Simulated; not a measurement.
# Dielectric response of SiO2 (110) films

How well do thin rutile SiO2 (110) films screen a perpendicular field?

Program: an electronic-structure code. Level of theory: plane-wave DFT, PBE, built-in PAW, in the first sound run; inputs show where later runs differ. Results are calculated unless marked as measured.

### Step 1. The starting structure

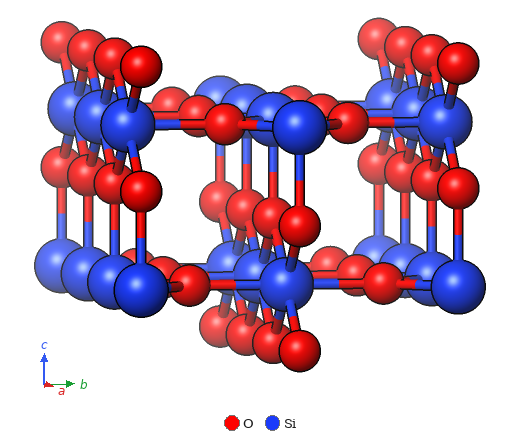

The starting structure, seen from the side, with the c axis up (oxygen red, silicon blue). 3×1×1 cells are drawn. Some periodic images of atoms are drawn too.

The cell holds 12 atoms: 8 O and 4 Si. Cell: a = 2.670 Å, b = 5.911 Å, c = 23.249 Å, α = 90.0°, β = 90.0°, γ = 90.0°. It derives from SiO2 (rutile SiO2). Vacuum lies along c.

### Step 2. Relaxing the slab, 12 atoms, units 2

The structure is relaxed first, because levels and dipoles at a surface follow the positions of the outer atoms.

Contents of input.yaml:

```yaml
crystal:
  lattice:
    - [2.67, 0.0, 0.0]
    - [0.0, 5.91141269, 0.0]
    - [0.0, 0.0, 23.2493344694]
  atoms:
    - { symbol: O, position: [0.0, 0.5, 0.3871078551] }
    - { symbol: Si, position: [0.0, 0.0, 0.4364346031] }
    - { symbol: Si, position: [0.5, 0.5, 0.4364346031] }
    - { symbol: O, position: [0.5, 0.806, 0.4364346031] }
    - { symbol: O, position: [0.5, 0.194, 0.4364346031] }
    - { symbol: O, position: [0.0, 0.5, 0.4857613511] }
    - { symbol: O, position: [0.0, 0.0, 0.5142386489] }
    - { symbol: Si, position: [0.0, 0.5, 0.5635653969] }
    - { symbol: Si, position: [0.5, 0.0, 0.5635653969] }
    - { symbol: O, position: [0.5, 0.306, 0.5635653969] }
    - { symbol: O, position: [0.5, 0.694, 0.5635653969] }
    - { symbol: O, position: [0.0, 0.0, 0.6128921449] }
kpoints:
  mp_grid: { grid: [10, 6, 1] }
hamiltonian:
  xc: pbe
scf:
  occupations: { method: fixed }
  convergence: { dr2_threshold: 1.0e-09 }
efield:
  axis: 3
  dipole_correction: true
  ramp_position: 0.97
  ramp_width: 0.06
relax:
  f_tol: 0.003
  max_steps: 100
output:
  eigenvalues: true
  write_potential: true
  write_density: true
  volumetric_format: npy
```

The run is started by

```bash
$ dft run input.yaml --threads 4 --pin off --max-ram 12288MiB --backend cpu --events-out ev --progress --plain --runs-dir out
```

Numbers of over 12 decimals in the logs are rounded to 6 here.

Log:

```text
Engine: dft, aarch64-unknown-linux-gnu
Pseudopotentials: kind: paw
Pseudopotential: O, paw, valence charge 6, recommended cutoff 420 eV (normal), O.paw
Pseudopotential: Si, paw, valence charge 4, recommended cutoff 420 eV (normal), Si.paw
Functional definition: PBE
  parameter kappa = 0.804
  parameter beta = 0.066725
  exchange = pbe_x(kappa = kappa, mu = beta*pi^2/3)
  correlation = pbe_c(beta = beta)
Crystal: 12 atoms, lattice volume = 366.955 Å³
Basis set: ecut = 420 eV, 7207 PW (Γ), exchange–correlation on 36×80×320 points (8 copies of the dense FFT grid, shifted against one another)
Bands: 44, of which v1, the nominal top of the filled ones, is band 32 counted from 1 (31 counted from 0)
Symmetry: 4 space group operations
k-points: 24 of 60
Non-local potential: O, projectors of the file, l = 0: 2, l = 1: 2, l = 2: 1
Non-local potential: Si, projectors of the file, l = 0: 2, l = 1: 2, l = 2: 2
PAW form: soft (Blöchl's): semilocal exchange-correlation on the pseudo side does not see the compensation charge
PAW one-centre angular grid: O, 110 points (default); XC on 64 Gauss nodes
PAW one-centre angular grid: Si, 110 points (default); XC on 64 Gauss nodes
Initial density: superposition of atomic densities (neutral atoms: chi_scale 0, normalization atom), corrected by the library's trained network
Initial wavefunctions: pseudopotential atomic-orbital guess
Functional: x = pbe(κ = 0.804, μ = 0.219515), c = pbe(β = 0.066725)
SCF iter   1: F=—  HF=-7089.835230 eV  |F-HF|=—  |Δ(HF+E_count)|=         —  Δρ=7.17e-3  dr2=3.60e-1  ethr=1.77e-3  p=0.000 e·Å  D=8.02e-15 V/Å  ΔV_dip=-0.00 eV  dr2_dipole=8.17e-10  V_vac-E_F(+/−)=6.86/6.86 eV  ⟨swp⟩=5.2  Hψ=5184  notcnv=0  defer=240
efield: sawtooth ramp at fractional position 0.9700 (set: `efield.ramp_position`, or a place that a band, a saddle search or an elastic batch's reference lends), width 0.0600; the density the first Hamiltonian is built on has a dipole p = 0.000 e·Å; the dipole correction subtracts the counter field D = 8.02e-15 V/Å, which shifts the + side's vacuum level by -0.00 eV against the − side's; the planar-averaged density in the ramp window peaks in size at 2.0e-6 e/Å³
preconditioner: auto → Resta (q_TF=auto, 2.039 Å⁻¹)  ε∞=1.9  [insulator: Δε(μ)=1.716 eV  Ē_g=16.201 eV  n_scr=40 (ndim 8)  ℏωp=15.5 eV  f_vac=0.684  ε∞_Penn≈1.9  vacuum switching on, ρ_ref=1.9e-2 e/Å³]
SCF iter   2: F=—  HF=-7089.752645 eV  |F-HF|=—  |Δ(HF+E_count)|=   8.26e-2  Δρ=5.62e-3  dr2=7.11e-2  ethr=5.62e-4  p=-0.000 e·Å  D=-7.42e-6 V/Å  ΔV_dip=0.00 eV  dr2_dipole=8.07e-10  V_vac-E_F(+/−)=6.90/6.90 eV  ⟨swp⟩=2.3  Hψ=2030  notcnv=0  defer=240
density mixer auto → msr1: gapped (density of states about μ 0.21 of a free-electron gas's, 40 screened modes)
SCF iter   3: F=—  HF=-7089.737527 eV  |F-HF|=—  |Δ(HF+E_count)|=   1.51e-2  Δρ=1.47e-3  dr2=7.78e-3  ethr=1.11e-4  p=-0.000 e·Å  D=-2.23e-6 V/Å  ΔV_dip=0.00 eV  dr2_dipole=3.93e-11  V_vac-E_F(+/−)=6.99/6.99 eV  ⟨swp⟩=2.2  Hψ=1911  notcnv=0  defer=240
SCF iter   4: F=—  HF=-7089.735739 eV  |F-HF|=—  |Δ(HF+E_count)|=   1.79e-3  Δρ=5.48e-4  dr2=6.28e-4  ethr=1.22e-5  p=0.000 e·Å  D=1.08e-6 V/Å  ΔV_dip=-0.00 eV  dr2_dipole=5.53e-12  V_vac-E_F(+/−)=7.02/7.02 eV  ⟨swp⟩=3.2  Hψ=1804  notcnv=0  defer=240
SCF iter   5: F=—  HF=-7089.735791 eV  |F-HF|=—  |Δ(HF+E_count)|=   5.18e-5  Δρ=1.33e-4  dr2=3.27e-5  ethr=9.81e-7  p=0.000 e·Å  D=3.87e-7 V/Å  ΔV_dip=-0.00 eV  dr2_dipole=4.53e-12  V_vac-E_F(+/−)=7.04/7.04 eV  ⟨swp⟩=2.0  Hψ=1703  notcnv=0  defer=240
SCF iter   6: F=—  HF=-7089.735800 eV  |F-HF|=—  |Δ(HF+E_count)|=   8.90e-6  Δρ=4.42e-5  dr2=3.05e-6  ethr=5.11e-8  p=-0.000 e·Å  D=-2.65e-7 V/Å  ΔV_dip=0.00 eV  dr2_dipole=4.75e-13  V_vac-E_F(+/−)=7.04/7.04 eV  ⟨swp⟩=3.0  Hψ=2274  notcnv=0  defer=240
SCF iter   7: F=—  HF=-7089.735742 eV  |F-HF|=—  |Δ(HF+E_count)|=   5.72e-5  Δρ=1.02e-5  dr2=2.24e-7  ethr=4.77e-9  p=0.000 e·Å  D=1.11e-7 V/Å  ΔV_dip=-0.00 eV  dr2_dipole=1.22e-12  V_vac-E_F(+/−)=7.04/7.04 eV  ⟨swp⟩=2.1  Hψ=1677  notcnv=0  defer=240
SCF iter   8: F=—  HF=-7089.735742 eV  |F-HF|=—  |Δ(HF+E_count)|=   7.99e-8  Δρ=3.65e-6  dr2=3.20e-8  ethr=3.50e-10  p=-0.000 e·Å  D=-2.16e-7 V/Å  ΔV_dip=0.00 eV  dr2_dipole=6.52e-13  V_vac-E_F(+/−)=7.04/7.04 eV  ⟨swp⟩=2.7  Hψ=2105  notcnv=0  defer=240
SCF iter   9: F=—  HF=-7089.735742 eV  |F-HF|=—  |Δ(HF+E_count)|=   2.23e-9  Δρ=8.91e-7  dr2=1.20e-9  ethr=5.00e-11  p=-0.000 e·Å  D=-2.41e-8 V/Å  ΔV_dip=0.00 eV  dr2_dipole=5.18e-16  V_vac-E_F(+/−)=7.04/7.04 eV  ⟨swp⟩=2.3  Hψ=1695  notcnv=0  defer=240
SCF iter  10: F=-7089.735742 eV  HF=-7089.735742 eV  |F-HF|=1.04e-10  |Δ(HF+E_count)|=   2.38e-9  Δρ=1.92e-7  dr2=9.39e-11  ethr=1.56e-12  p=-0.000 e·Å  D=-6.32e-9 V/Å  ΔV_dip=0.00 eV  dr2_dipole=1.81e-14  V_vac-E_F(+/−)=7.04/7.04 eV  ⟨swp⟩=26.9  Hψ=11398  notcnv=0
SCF 1 converged in 10 iterations: F = -7089.735742 eV  dr2 = 9.39e-11
  greatest PAW one-centre occupation: 0.865 electrons in one spin orbital (limit 2), on the O atom at site 10 (counted from 0), in its partial waves of l = 0
relax step   1: F+E_penalty+E_count = -7089.73574242 eV  Δ(F+E_penalty+E_count) = +0.000e0 eV  max|allowed force component| = 5.304e0 eV/Å  Δτ_max = 0.0000 Å  (10 SCF iters, accepted)
Initial density: handed on by an earlier stage of this run
Initial wavefunctions: those handed on with the density
iter 1 solved again at ethr=9.19e-4 eV; its pass at ethr=3.10e-3 eV (dr2=5.88e-1 eV) is discarded
SCF iter   1: F=—  HF=-7091.562215 eV  |F-HF|=—  |Δ(HF+E_count)|=         —  Δρ=1.39e-2  dr2=5.89e-1  ethr=9.19e-4  p=-0.000 e·Å  D=-6.32e-9 V/Å  ΔV_dip=0.00 eV  dr2_dipole=6.71e-15  V_vac-E_F(+/−)=7.28/7.28 eV  ⟨swp⟩=1.0  Hψ=4737  notcnv=0  defer=240
efield: sawtooth ramp at fractional position 0.9700 (set: `efield.ramp_position`, or a place that a band, a saddle search or an elastic batch's reference lends), width 0.0600; the density the first Hamiltonian is built on has a dipole p = -0.000 e·Å; the dipole correction subtracts the counter field D = -6.32e-9 V/Å, which shifts the + side's vacuum level by +0.00 eV against the − side's; the planar-averaged density in the ramp window peaks in size at 3.5e-6 e/Å³
preconditioner: auto → Resta (q_TF=auto, 2.039 Å⁻¹)  ε∞=1.9  [insulator: Δε(μ)=2.432 eV  Ē_g=16.405 eV  n_scr=40 (ndim 8)  ℏωp=15.5 eV  f_vac=0.684  ε∞_Penn≈1.9  vacuum switching on, ρ_ref=2.0e-2 e/Å³]
[...]
SCF iter  10: F=-7092.393530 eV  HF=-7092.393530 eV  |F-HF|=5.18e-11  |Δ(HF+E_count)|=   4.39e-9  Δρ=5.62e-7  dr2=6.75e-10  ethr=1.56e-12  p=0.000 e·Å  D=4.89e-8 V/Å  ΔV_dip=-0.00 eV  dr2_dipole=8.38e-14  V_vac-E_F(+/−)=8.27/8.27 eV  ⟨swp⟩=25.8  Hψ=11434  notcnv=0
SCF 3 converged in 10 iterations: F = -7092.393530 eV  dr2 = 6.75e-10
  greatest PAW one-centre occupation: 0.867 electrons in one spin orbital (limit 2), on the O atom at site 0 (counted from 0), in its partial waves of l = 0
relax step   3: F+E_penalty+E_count = -7092.39352993 eV  Δ(F+E_penalty+E_count) = -9.830e-1 eV  max|allowed force component| = 1.493e0 eV/Å  Δτ_max = 0.1761 Å  (10 SCF iters, accepted)
[...]
relax step   4: F+E_penalty+E_count = -7092.46787881 eV  Δ(F+E_penalty+E_count) = -7.435e-2 eV  max|allowed force component| = 8.268e-1 eV/Å  Δτ_max = 0.0838 Å  (10 SCF iters, accepted)
[...]
relax step   5: F+E_penalty+E_count = -7092.52635325 eV  Δ(F+E_penalty+E_count) = -5.847e-2 eV  max|allowed force component| = 9.997e-2 eV/Å  Δτ_max = 0.0457 Å  (9 SCF iters, accepted)
[...]
relax step   6: F+E_penalty+E_count = -7092.52687306 eV  Δ(F+E_penalty+E_count) = -5.198e-4 eV  max|allowed force component| = 1.624e-2 eV/Å  Δτ_max = 0.0026 Å  (7 SCF iters, accepted)
[...]
relax step   7: F+E_penalty+E_count = -7092.52689255 eV  Δ(F+E_penalty+E_count) = -1.949e-5 eV  max|allowed force component| = 3.363e-3 eV/Å  Δτ_max = 0.0007 Å  (8 SCF iters, accepted)
SCF iter   1: F=—  HF=-7092.526953 eV  |F-HF|=—  |Δ(HF+E_count)|=         —  Δρ=1.69e-5  dr2=1.42e-6  ethr=1.42e-8  p=0.000 e·Å  D=3.19e-8 V/Å  ΔV_dip=-0.00 eV  dr2_dipole=9.74e-14  V_vac-E_F(+/−)=8.14/8.14 eV  ⟨swp⟩=2.2  Hψ=2123  notcnv=0
efield: sawtooth ramp at fractional position 0.9700 (set: `efield.ramp_position`, or a place that a band, a saddle search or an elastic batch's reference lends), width 0.0600; the density the first Hamiltonian is built on has a dipole p = 0.000 e·Å; the dipole correction subtracts the counter field D = 3.19e-8 V/Å, which shifts the + side's vacuum level by -0.00 eV against the − side's; the planar-averaged density in the ramp window peaks in size at 4.2e-6 e/Å³
SCF iter   2: F=—  HF=-7092.526894 eV  |F-HF|=—  |Δ(HF+E_count)|=   5.91e-5  Δρ=8.09e-6  dr2=1.18e-7  ethr=2.21e-9  p=-0.000 e·Å  D=-5.01e-8 V/Å  ΔV_dip=0.00 eV  dr2_dipole=1.35e-14  V_vac-E_F(+/−)=8.14/8.14 eV  ⟨swp⟩=2.2  Hψ=1864  notcnv=0  κ⁻¹=1.0e0(r=1)
density mixer auto → broyden: gapped, where msr1 would fit the directions that read negative (density of states about μ 0.00 of a free-electron gas's, 40 screened modes)
SCF iter   3: F=—  HF=-7092.526893 eV  |F-HF|=—  |Δ(HF+E_count)|=   1.61e-8  Δρ=3.53e-6  dr2=1.92e-8  ethr=1.84e-10  p=-0.000 e·Å  D=-8.45e-8 V/Å  ΔV_dip=0.00 eV  dr2_dipole=1.34e-15  V_vac-E_F(+/−)=8.14/8.14 eV  ⟨swp⟩=2.5  Hψ=1927  notcnv=0  κ⁻¹=9.9e-2(r=2)
SCF iter   4: F=—  HF=-7092.526893 eV  |F-HF|=—  |Δ(HF+E_count)|=  8.91e-10  Δρ=1.43e-6  dr2=2.07e-9  ethr=3.00e-11  p=-0.000 e·Å  D=-7.79e-8 V/Å  ΔV_dip=0.00 eV  dr2_dipole=5.10e-16  V_vac-E_F(+/−)=8.14/8.14 eV  ⟨swp⟩=2.3  Hψ=1629  notcnv=0  κ⁻¹=3.0e-3(r=3)
SCF iter   5: F=-7092.526893 eV  HF=-7092.526893 eV  |F-HF|=9.09e-12  |Δ(HF+E_count)|=  3.44e-10  Δρ=2.33e-7  dr2=7.45e-11  ethr=1.56e-12  p=-0.000 e·Å  D=-6.71e-8 V/Å  ΔV_dip=0.00 eV  dr2_dipole=4.76e-14  V_vac-E_F(+/−)=8.14/8.14 eV  ⟨swp⟩=13.0  Hψ=7925  notcnv=0
SCF 8 converged in 5 iterations: F = -7092.526893 eV  dr2 = 7.45e-11
relax step   8: F+E_penalty+E_count = -7092.52689349 eV  Δ(F+E_penalty+E_count) = -9.344e-7 eV  max|allowed force component| = 1.983e-4 eV/Å  Δτ_max = 0.0002 Å  (5 SCF iters, accepted)
WARN: The output density's exchange-correlation potential varies sharply where the density is thin. Do not read a vacuum level from v_tot or v_xc, or from such a field of the output density. On a cell that repeats whose density bears no net charge and no dipole along the vacuum's axis use v_es (v_loc + v_h of the components); under efield.dipole_correction with no amplitude use v_es + v_field, which holds any externa [...]
SCF converged after 5 iterations
Stability not checked: this state was not tested for a lower state beside it, because the mixer in use, unlike msr1, does not test its closes by its own steps (another_mixer; see scf.mixing.algorithm and scf.lower_state_search)
Free energy (F): -7092.526893 eV
Harris-Foulkes:  -7092.526893 eV  (|F-HF|=9.09e-12)
Internal energy: -7092.526893 eV  (E = F + TS)
E sigma→0 (E₀):  -7092.526893 eV
Fermi energy:    -3.407090 eV
Dipole field:    D = 0.000000 V/Å  (p = 0.000000 e·Å, saw-weighted, corrected)
Work function:   Φ+ = 8.1433 eV   Φ− = 8.1433 eV
Levels:          The Fermi level and band energies are counted from a zero that moves with the ramp; work functions are not
--- Per-component energies (eV) ---
  E_band       = -714.638216
  E_kinetic    = 1611.849811
  E_local      = -51792.574464  (includes V_loc(G=0)·N_el)
  E_nonlocal   = 473.454597
  E_hartree    = 25124.124690
  E_xc         = -819.945356
  E_vxc        = -953.366180  (∫ρ·V_xc dr)
  E_paw        = -3320.978517  (= ΣΔE_a)
  E_vpaw       = -302.271252  (= ΣTr[D̂ρ^β])
  E_aug_tail   = 0.020316  (compensation charges beyond the density's cutoff)
  E_efield     = 0.000000  (sawtooth field / dipole correction)
  E_vefield    = 0.000000  (∫n·V_field dr)
  E_ewald      = 21631.522028
  E_smearing   = -0.000000  (= −TS)
  E_closure    = -0.000000  (closes the sum)
  Σ components = -7092.526893   (vs F -7092.526893, Δ=0.00e0)
--- Forces (eV/Å), atoms counted from 1 ---
  atom   1  O      0.00000000     0.00000000     0.00019821
  atom   2  Si     0.00000000     0.00000000     0.00009104
  atom   3  Si     0.00000000    -0.00000000    -0.00005620
  atom   4  O      0.00000000     0.00006477    -0.00012020
  atom   5  O      0.00000000    -0.00006477    -0.00012020
  atom   6  O      0.00000000    -0.00000000    -0.00018936
  atom   7  O      0.00000000     0.00000000     0.00018618
  atom   8  Si     0.00000000    -0.00000000    -0.00008818
  atom   9  Si     0.00000000     0.00000000     0.00005805
  atom  10  O      0.00000000     0.00006466     0.00011956
  atom  11  O      0.00000000    -0.00006466     0.00011956
  atom  12  O      0.00000000    -0.00000000    -0.00019827
  max |Σ_I F_I| component: 1.90e-7 eV/Å
--- Band table (eV; the first three rows and the last of 24) ---
  k-point 0: bands = [... 28 lower, -4.6975, -4.4630, -3.6344, -3.4071, 0.8803, 1.6308, 3.3575, 3.6753, ... 8 higher]
  k-point 1: bands = [... 28 lower, -4.7352, -4.4968, -3.7630, -3.5200, 1.0501, 1.6565, 3.4990, 3.7803, ... 8 higher]
  k-point 2: bands = [... 28 lower, -4.8118, -4.6057, -3.9662, -3.7865, 1.3974, 1.6976, 3.8178, 3.9825, ... 8 higher]
  k-point 23: bands = [... 28 lower, -4.4264, -4.4264, -3.9907, -3.9907, 2.7395, 2.7395, 4.2481, 4.2481, ... 8 higher]
--- Relaxed structure (8 steps of the walk, 8 accepted, 0 SCFs on fresh bases) ---
  F+E_penalty+E_count = -7092.52689349 eV   max|allowed force component| = 1.983e-4 eV/Å
  atoms:
    - { symbol: O, position: [0.0, 0.500000, 0.380236] }
    - { symbol: Si, position: [0.0, 2.119655292577972e-18, 0.446436] }
    - { symbol: Si, position: [0.5, 0.500000, 0.422865] }
    - { symbol: O, position: [0.5, 0.813642, 0.430976] }
    - { symbol: O, position: [0.5, 0.186358, 0.430976] }
    - { symbol: O, position: [0.0, 0.500000, 0.481567] }
    - { symbol: O, position: [0.0, 8.517694886992655e-19, 0.518433] }
    - { symbol: Si, position: [0.0, 0.500000, 0.553564] }
    - { symbol: Si, position: [0.5, 2.8985817421156524e-18, 0.577135] }
    - { symbol: O, position: [0.5, 0.313642, 0.569024] }
    - { symbol: O, position: [0.5, 0.686358, 0.569024] }
    - { symbol: O, position: [0.0, 1.436415581875589e-18, 0.619764] }
```

Elapsed: 98 s, on 4 threads of Arm Neoverse V1, shared host; peak memory 0.87 GiB.

Step by step:

```tsv
step	energy less that of the first step (eV)	largest force component (eV/Å)
1	0.0000	5.3040
2	-1.6748	4.0814
3	-2.6578	1.4926
4	-2.7321	0.8268
5	-2.7906	0.1000
6	-2.7911	0.0162
7	-2.7912	0.0034
8	-2.7912	0.0002
```

The run keeps the 4 symmetry operations that it works with, so distortions that break them were not tested.

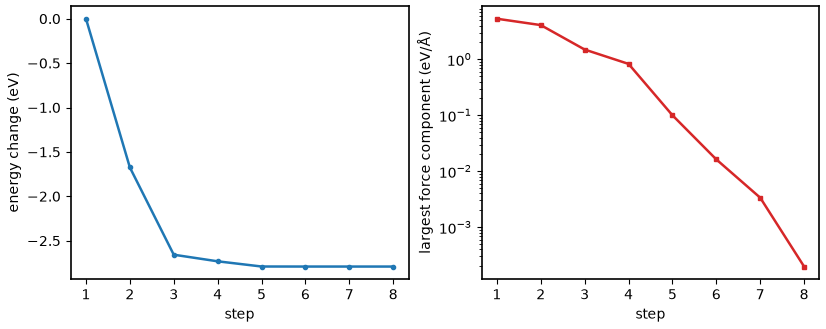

Energy and largest force along the relaxation.

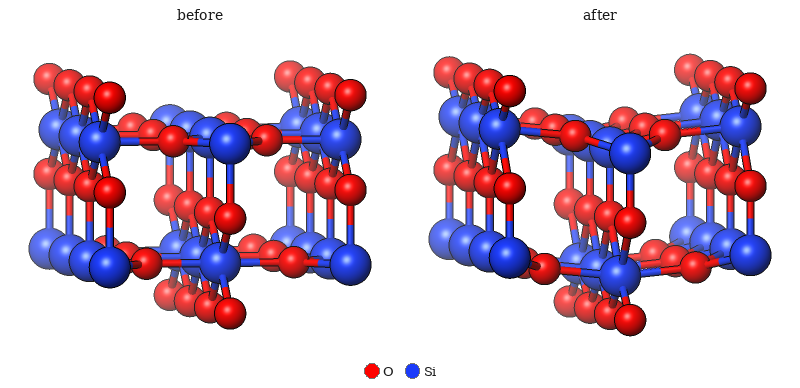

Before and after, at one scale.

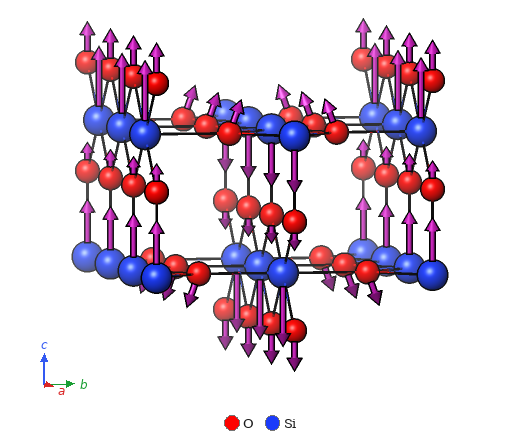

Displacements in the relaxation, exaggerated; the longest in the cell stands for 0.32 Å. 3×1×1 cells are drawn. Some periodic images of atoms are drawn too.

The atoms that moved most (Å):

```tsv
atom	dx	dy	dz	length
Si3	0.000	0.000	-0.315	0.315
Si9	0.000	0.000	0.315	0.315
Si8	0.000	0.000	-0.233	0.233
Si2	0.000	0.000	0.233	0.233
O1	0.000	0.000	-0.160	0.160
O12	0.000	0.000	0.160	0.160
O11	0.000	-0.045	0.127	0.135
O10	0.000	0.045	0.127	0.135
```

Final coordinates:

```cif
data_structure
_symmetry_space_group_name_H-M 'P 1'
_symmetry_Int_Tables_number 1
_cell_length_a 2.6700
_cell_length_b 5.9114
_cell_length_c 23.2493
_cell_angle_alpha 90.000
_cell_angle_beta 90.000
_cell_angle_gamma 90.000
_cell_volume 366.96
loop_
_atom_site_label
_atom_site_type_symbol
_atom_site_fract_x
_atom_site_fract_y
_atom_site_fract_z
_atom_site_occupancy
O1 O 0.00000 0.50000 0.38024 1
Si2 Si 0.00000 0.00000 0.44644 1
Si3 Si 0.50000 0.50000 0.42287 1
O4 O 0.50000 0.81364 0.43098 1
O5 O 0.50000 0.18636 0.43098 1
O6 O 0.00000 0.50000 0.48157 1
O7 O 0.00000 0.00000 0.51843 1
Si8 Si 0.00000 0.50000 0.55356 1
Si9 Si 0.50000 0.00000 0.57713 1
O10 O 0.50000 0.31364 0.56902 1
O11 O 0.50000 0.68636 0.56902 1
O12 O 0.00000 0.00000 0.61976 1
```

This step gave:

```
gap on the k-mesh             : 4.287 eV
dipole along the normal       : 3.03e-7 e·Å
ionisation energy, upper face : 8.143 eV
electron affinity, upper face : 3.856 eV
```

Running mean over 2.956 Å of the planar mean; the ramp of the sawtooth is left out. Table of electron's electrostatic potential energy less the highest filled level by z:

```tsv
z (Å)	electron's electrostatic potential energy less the highest filled level (eV)
3	8.14
4	8.14
5	8.14
6	8.13
7	7.76
8	4.89
9	-2.81
10	-6.61
11	-6.98
12	-6.73
13	-6.84
14	-4.23
15	3.35
16	7.32
17	8.12
18	8.14
19	8.14
20	8.14
```

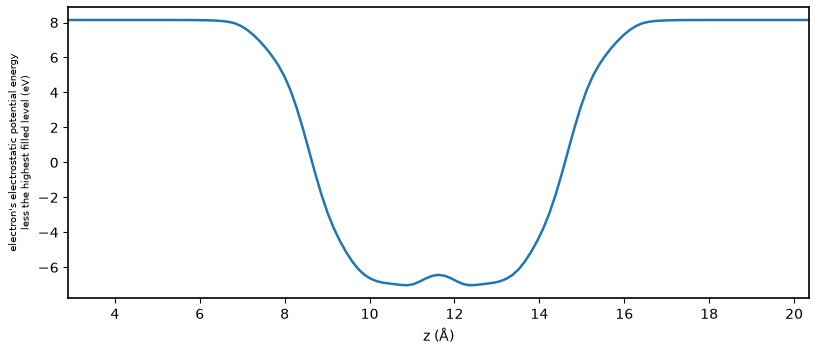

Electron's electrostatic potential energy less the highest filled level against z.

The relaxation took 8 steps and lowered the energy by 2.8 eV; the largest force on the free atoms ends at 2.0e-4 eV/Å.

The gap is 4.29 eV, with the valence edge 8.14 eV and the conduction edge 3.86 eV under the upper vacuum level.

[end of part 1 of 5]

[Logs are printed without paths, hosts, clocks, repeated set-up lines and the standing remarks that a program may print on its own settings, such as how far it seeks lower states.]

[Hosts, paths, dates, database ids (printed as entryN), source tags and the programs' standing remarks are cut or masked in the printed files.]

[Maps of the electrostatic potential energy from the program leave out the sawtooth potential of an applied field or a dipole correction, so their vacuum need not be flat; planar profiles and work functions include it.]
